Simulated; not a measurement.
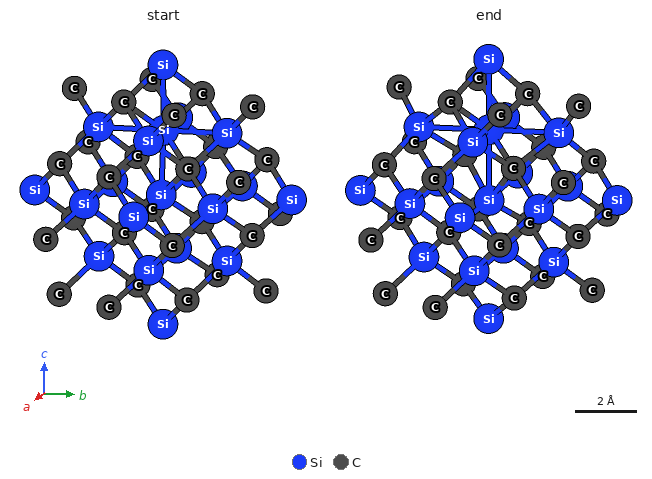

The structure of a defect cell of composition Si₃₃C₃₂ (cell charge −2) before (left) and after (right) a relaxation, at one scale.

A ball-and-stick model of the atoms within 5.0 Å of the atom that moves most (axes of the cell of the calculation (origin shifted)), seen slightly off an axis.

Computed with DFT, PBEsol, PAW, plane waves. Set-up: plane-wave cutoff 420 eV; k-point mesh 1 × 1 × 1; mesh shifted by (0.25, 0.25, 0.25); no spin polarisation; atoms relaxed in a fixed cell; force threshold 0.03 eV/Å; at most 80 steps.

Q: Describe what moved and what it gained.

A: After 5 accepted moves (6 points after the start) the energy has fallen by 3.513 eV per cell of the calculation. The largest force component goes from 5.2 to 0.021 eV/Å. The line search rejected the trial step at point 3 of the run, counted from 0. A Si atom moves most: 0.20 Å roughly along [−1 1 −3]. Largest moves by element: Si 0.20 Å, C 0.10 Å. The cell doesn't change. Near-neighbour distances that change, for instance: Si–Si 2.165 → 2.379 Å, Si–Si 2.147 → 2.361 Å, Si–Si 2.187 → 2.380 Å, Si–Si 2.170 → 2.360 Å. Bond angles that change, for instance: C–Si–C 110.6° → 97.9°, C–Si–C 110.1° → 97.9°, C–Si–C 109.5° → 97.9°. Cost: 12 s on 8 threads of AMD EPYC 9R45 96-Core Processor, peak memory 1.2 GiB.

Limits of the set-up: the cell is charged, on a uniform background, and energies carry no finite-size correction.
